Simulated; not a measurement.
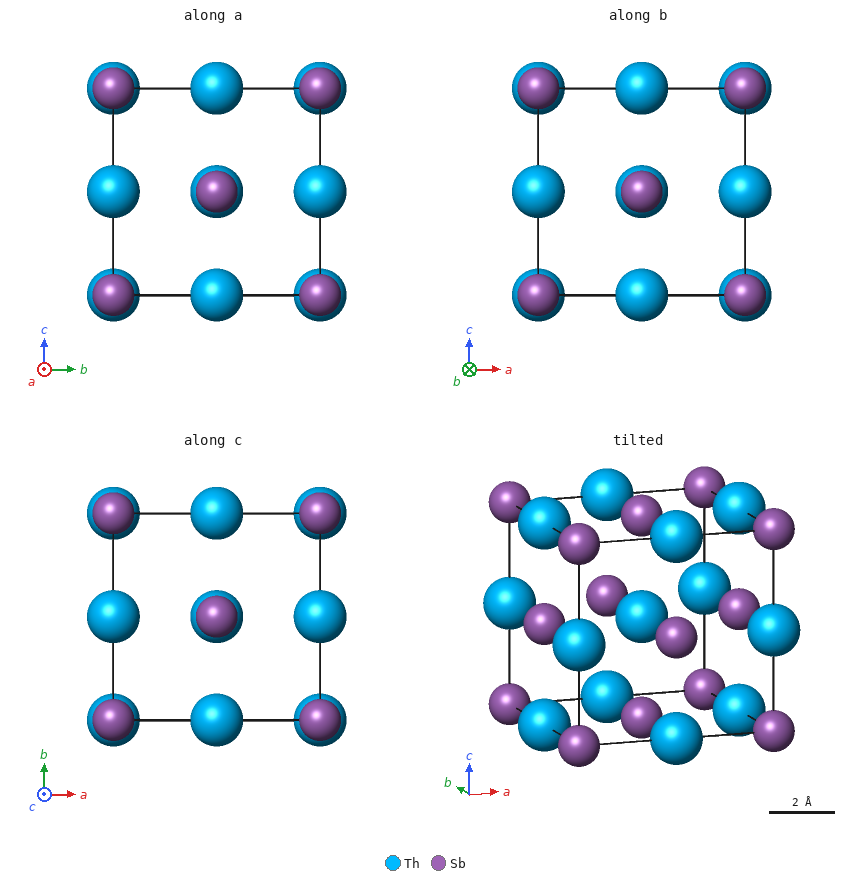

The crystal in a spheres-only representation, seen along the a axis, along the b axis, along the c axis and slightly off an axis. The lines enclose the conventional unit cell; boundary atoms appear with their images.

Lattice parameters: a = 6.4287 Å, b = 6.4287 Å, c = 6.4287 Å, α = 90.000°, β = 90.000°, γ = 90.000°.

**Set out the cell and atoms as a CIF with its space group and independent sites.**

```cif
data_structure
_symmetry_space_group_name_H-M 'F m -3 m'
_symmetry_Int_Tables_number 225
_cell_length_a 6.4287
_cell_length_b 6.4287
_cell_length_c 6.4287
_cell_angle_alpha 90.000
_cell_angle_beta 90.000
_cell_angle_gamma 90.000
_cell_volume 265.69
loop_
_atom_site_label
_atom_site_type_symbol
_atom_site_symmetry_multiplicity
_atom_site_Wyckoff_symbol
_atom_site_fract_x
_atom_site_fract_y
_atom_site_fract_z
_atom_site_occupancy
Th1 Th 4 b 0.5000 0.0000 0.0000 1
Sb1 Sb 4 a 0.0000 0.0000 0.0000 1
```

The initial geometry was a structure type known for this compound. Earlier steps of the study may have refined or changed the cell and positions. A calculation with the program used it as input.

Time and hardware: a run of the PBE single point behind this (2 atoms in its input) needed 0.67 s on 4 threads of Intel Xeon Platinum 8259CL (Skylake/Cascade Lake), with a peak memory of 0.43 GiB. The host was shared with other jobs. The program was a development build.
